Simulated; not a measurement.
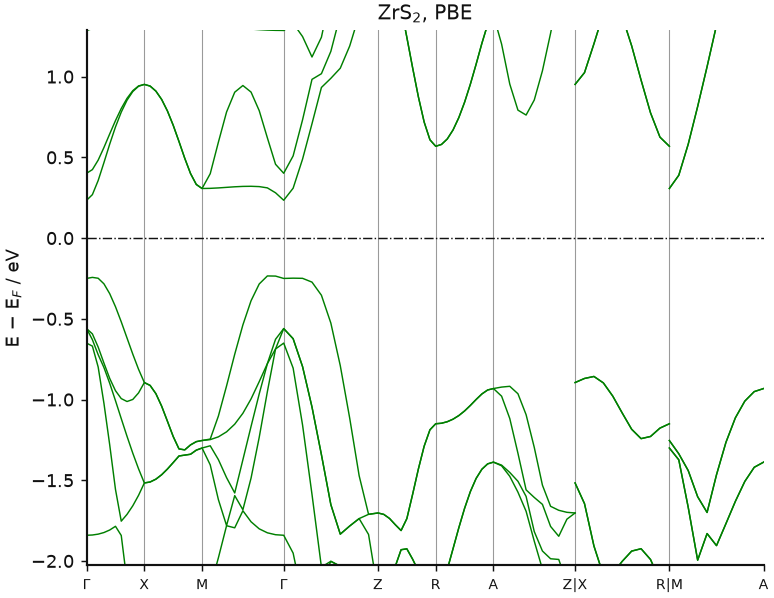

Write a caption that states what the plot shows.

Band structure of ZrS2, space group P4_2/mnm (No. 136), 6 atoms in the cell, rutile type. Method: DFT, PBE, plane waves, PAW, no spin polarisation, 4×4×8 k mesh, 420 eV cutoff, Fermi-Dirac smearing of 0.02 eV. Energies are counted from the Fermi level.

The material is gapped. The gap along this path is 0.47 eV, from the valence-band top between M and Γ to the conduction-band bottom at Γ; the smallest direct gap, at Γ, is only slightly larger at 0.48 eV. The direct gaps are 0.48 eV at Γ, 1.85 eV at X and 1.56 eV at M.

Timing: the PBE band structure behind this (6 atoms in its input) took 6 s on 2 threads of AMD EPYC 7R13 (Zen 3), with a peak memory of 0.71 GiB. The host was shared with other jobs. The program was a development build.
